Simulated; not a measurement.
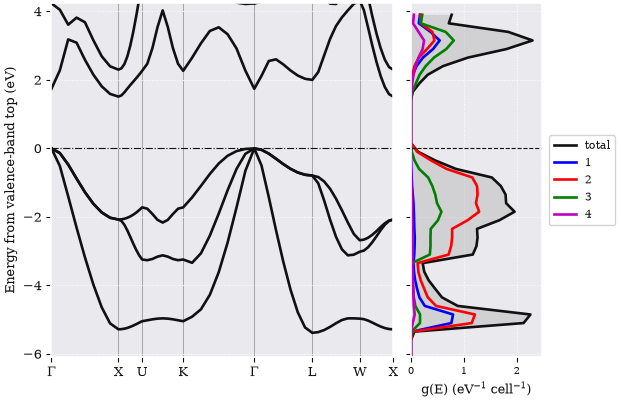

Band structure and density of states. Energies are counted from the top of the valence band. The path runs straight from each named point to the next. The partial curves are projected on Löwdin-orthogonalised atomic shells.

System: AlAs, space group F-43m, 2 atoms in the cell; a = 4.06 Å, b = 4.06 Å, c = 4.06 Å, α = 60.00°, β = 60.00°, γ = 60.00°.

Computed with an electronic-structure code: DFT with PBE, PAW plane waves, no spin polarisation, 8×8×8 k mesh, Fermi-Dirac smearing of 0.1 eV.

Question: Assign each number in the legend. The candidates: Al 3p, Al 3s, As 4p, As 4s.

Answer: 1 is Al 3s; 2 is As 4p; 3 is Al 3p; 4 is As 4s.

Question: Metal, semiconductor or insulator, and what is the gap?

Answer: The bands leave a gap. The gap along this path is 1.51 eV and indirect, from the valence-band top at Γ to the conduction-band bottom at X; the smallest direct gap is 1.74 eV, at Γ.

The structure was built from a prototype or by substitution, so it need not be a known phase.

Run time: the run behind this (2 atoms in its input) took 22 s (wall time) on one thread (processor not recorded). The program was a development build.
